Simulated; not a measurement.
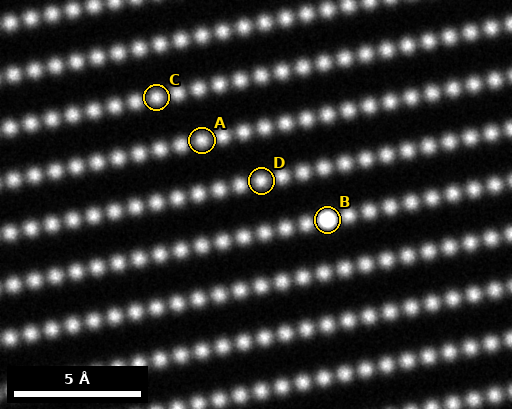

HAADF-like image of Ni (P6_3/mmc, No. 194) along [310]. The image is simulated as a sum over atoms of Z^1.8, blurred by a 0.50 Å probe (no channelling). The probe carries 15 % of its weight in a tail 2.5 times as wide. Shot noise was added.

The sample is 1 repeat (6.9 Å) thick. One point defect was put into the perfect crystal, without relaxing the atoms around it. Brightness is counted from the darkest point of the image. Host structure: the geometry relaxed at fixed volume with the program, DFT HSE06, scalar-relativistic, plane waves, PAW; the starting structure was generated, so it need not be a known form of this composition.

Question: Which ringed column holds the defect, and does it scatter more or less than its equals?

Answer: B; it scatters more. The column holds 1 atom (Ni) through the sample, and one Ni atom is replaced by Pd, so its peak rises to about 245 % of that of its equals.

Cost: the HSE06 fixed-volume relaxation behind this (2 atoms in its input) took 3.5 min on 4 threads (processor not recorded). The program was a development build.
